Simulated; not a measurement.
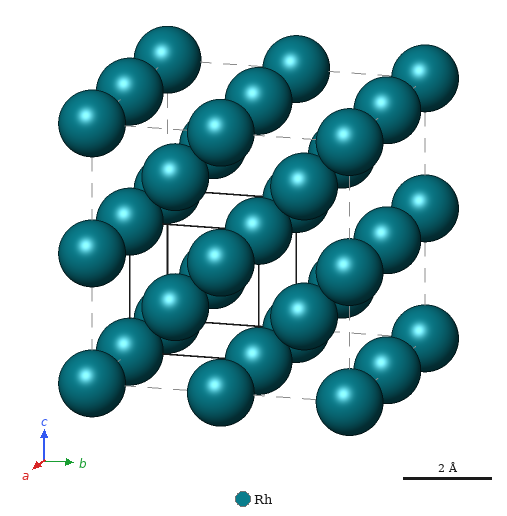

Spheres-only representation of a periodic structure, projected slightly off an axis. A block of 2×2×2 cells is shown, with one conventional unit cell in solid outline.

Rh, space group Im-3m (No. 229), a = 3.07 Å, b = 3.07 Å, c = 3.07 Å, α = 90.00°, β = 90.00°, γ = 90.00°.

All computed values are from the program, DFT PBE, scalar-relativistic, plane waves, PAW. Settings: a cutoff energy of 420 eV, k-points about 0.14 Å⁻¹ apart, Gaussian smearing of 0.05 eV, no spin polarisation.

**Metal or not?**

No gap: in this calculation bands cross the Fermi level.

**Under what pressure is the structure?**

The computed pressure is -0.1 GPa, close to zero.

The initial geometry was a structure type filled with this element by a generator (whether the element takes this form wasn't checked). Earlier steps of the study may have refined or changed the cell and positions. It went into a calculation with the program.

Run time: the PBE single point behind this took 7 s on 2 threads (processor not recorded). The program was a development build.
